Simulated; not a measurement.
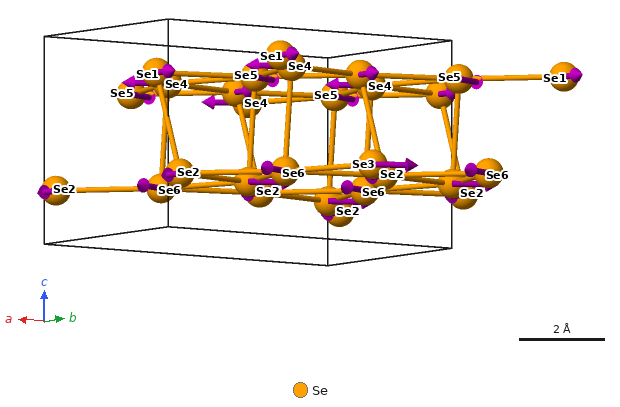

A relaxation of a crystal of Se (a generated structure, set up in Cmcm) (coarse preliminary run). The starting structure is drawn; purple arrows show the displacements (the part carried along by the change of the cell is left out), magnified 10 times.

A ball-and-stick model of the conventional cell (2 times the calculation's cell), repeated 1 × 2 × 1 with one cell outlined, seen from a free direction. Lengths and directions refer to the drawn axes.

The calculation used DFT PBE, scalar-relativistic, plane waves, PAW. Set-up: plane-wave cutoff 420 eV; k-point mesh 4 × 4 × 4; occupations gaussian; smearing width 0.1 eV; no spin polarisation; cell and atoms relaxed; force threshold 0.04 eV/Å; at most 70 steps.

### Describe the change and its energy.

The energy falls by 4.062 eV per cell of the calculation in 6 accepted moves (9 points after the start). The largest force component goes from 1.4 to 0.028 eV/Å. The pressure goes from 42.60 to −0.04 GPa. The line search rejected the trial step at point 4 of the run, counted from 0. The SCF was repeated twice at an unchanged geometry on a basis and grid sized afresh for the cell, which shifted the energy by 9.9 meV per cell of the calculation at most. The largest moves relative to the cell, 0.11 Å, are those of Se3, Se4, Se5 and Se6. Se6 goes along [3 2 0]. The volume changes by +36.3 %, with a 8.319 → 9.562 Å (+14.9 %), b 4.944 → 5.350 Å (+8.2 %), c 4.937 → 5.411 Å (+9.6 %). Among the contacts that change: Se1–Se4 2.525 → 2.971 Å, Se1–Se4 (another image) 2.541 → 2.846 Å, Se3–Se6 2.584 → 2.881 Å, Se3–Se5 2.481 → 2.712 Å. Among the angles between lasting bonds that change: Se6–Se3–Se6 146.2° → 136.4°, Se2–Se3–Se6 86.6° → 78.2°, Se3–Se2–Se6 153.1° → 159.9°. The space group stays Cmcm (No. 63). Cost: 100 s on 1 thread of Arm Neoverse V1, on a shared host, peak memory 0.45 GiB.
